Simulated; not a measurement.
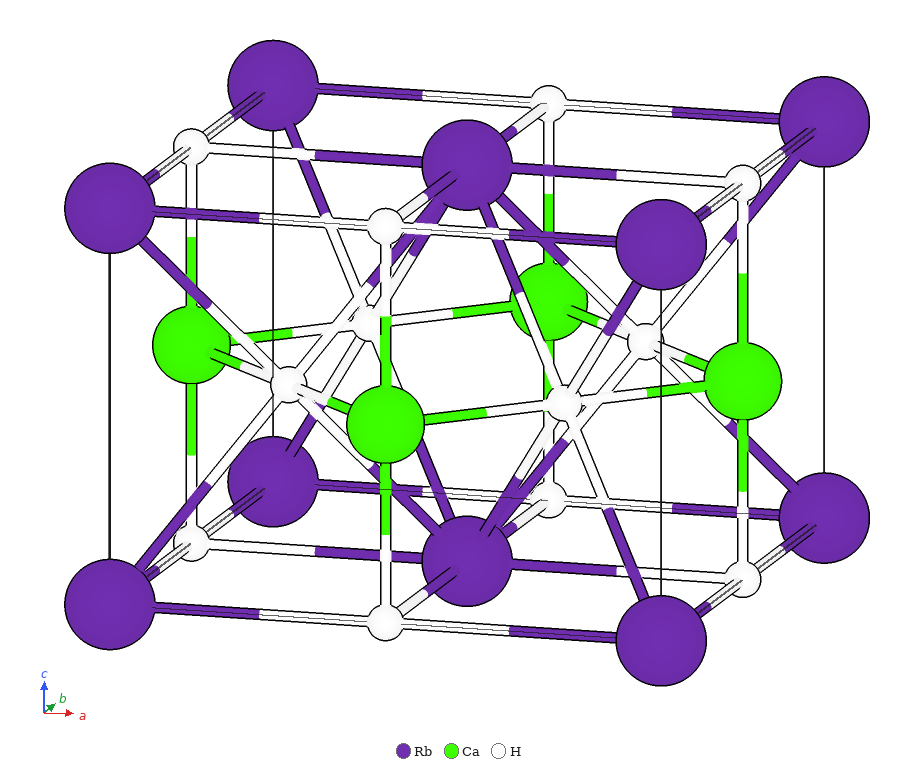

Shown here is a ball-and-stick view of the crystal, taken slightly off an axis. The frame is the unit cell; atoms at its boundary are shown with their periodic copies. Cell: a = 6.42 Å, b = 6.42 Å, c = 4.54 Å, α = 90.00°, β = 90.00°, γ = 90.00°.

The cell started as a structure as deposited in the Crystallography Open Database. Earlier steps of the study may have refined or changed the cell and positions. It was run through an electronic-structure code as a DFT input.

Q: Notes on the structure:

A: The stoichiometry is RbCaH$_{3}$. Within 0.01 Å the space group is Pm-3m (No. 221), primitive cubic: cubic perovskite. The cell comprises 2 formula units: 2 Rb, 2 Ca, 6 H. The Rb atoms are each bonded to twelve H in a cuboctahedral arrangement at about 3.2 Å. The neighbours of Ca are six H in an octahedral arrangement at about 2.3 Å. H is coordinated by four Rb and two Ca in a distorted octahedral arrangement (about 3.2 Å to Rb, 2.3 Å to Ca). The bonds build a three-dimensional framework.

Level of theory and settings: DFT PBE, scalar-relativistic, plane waves, PAW, a 420 eV plane-wave basis, a 4×4×6 sampling of the Brillouin zone, Gaussian smearing of 0.02 eV, no spin polarisation.

Q: What is the electronic character?

A: An insulator at this level, with a gap of 3.28 eV, direct.

Q: State the Bader charges by element.

A: Rb +0.77 e; Ca +1.46 e; H -0.74 e.

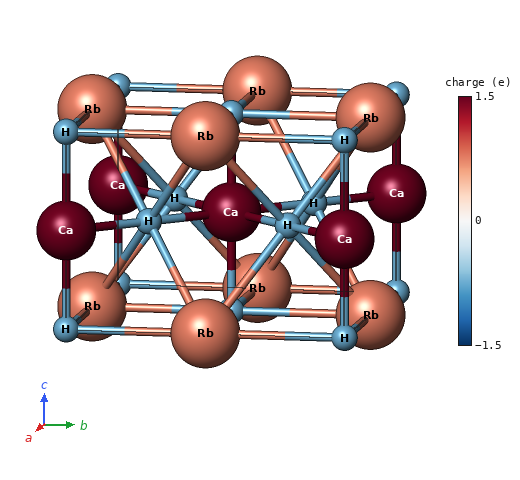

The atoms coloured by those charges. The run's cell of 10 atoms is drawn, so axes and origin can differ from the first picture.

Q: Is the structure relaxed at this level of theory?

A: Yes. All forces vanish to within 0.01 eV/Å. The pressure is 0.0 GPa, close to zero.

Timing: the PBE single point behind this (10 atoms in its input) took 2.7 min of wall time on one thread of Intel Xeon Platinum 8259CL (Skylake/Cascade Lake), with a peak memory of 0.83 GiB. The command was `dft run input.yaml --threads 1 --pin off --max-ram 2560MiB --backend cpu --events-out ev --progress --plain --runs-dir out`. The host was shared, and the program was a development build.
